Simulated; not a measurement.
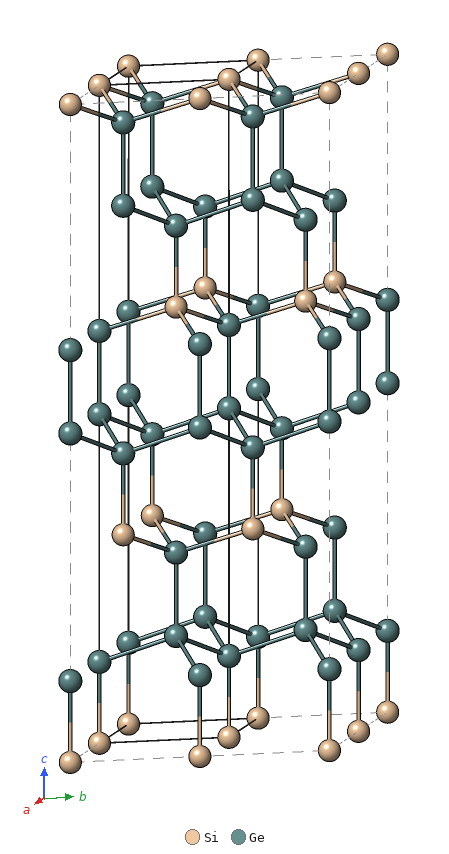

This ball-and-stick model is shown slightly off an axis. A 2×2×1 array of cells is drawn; the conventional unit cell has the solid edges.

SiGe₃, space group R3m (No. 160), a = 3.97 Å, b = 3.97 Å, c = 19.40 Å, α = 90.00°, β = 90.00°, γ = 120.00°.

Electronic-structure method: unnamed code, G0W0 on PBE, plane waves, PAW. Parameters: a 420 eV plane-wave basis, k-points about 0.46 Å⁻¹ apart, no spin polarisation.

Metal or not?

A semiconductor with a GW gap of 0.86 eV on the k-mesh; by the Kohn–Sham levels that the GW step starts from, with a gap of 0.38 eV, direct.

The structure was taken from a structure type filled with these elements by a generator (whether the compound takes this form wasn't checked). Earlier steps of the study may have refined or changed the cell and positions. A calculation with the program used it as input.

The run behind this (4 atoms in its input) took 9.1 min (wall time) on 2 threads of Arm Neoverse V1, with a peak memory of 1 GiB. The host was shared, so the time is rough. The program was a development build.
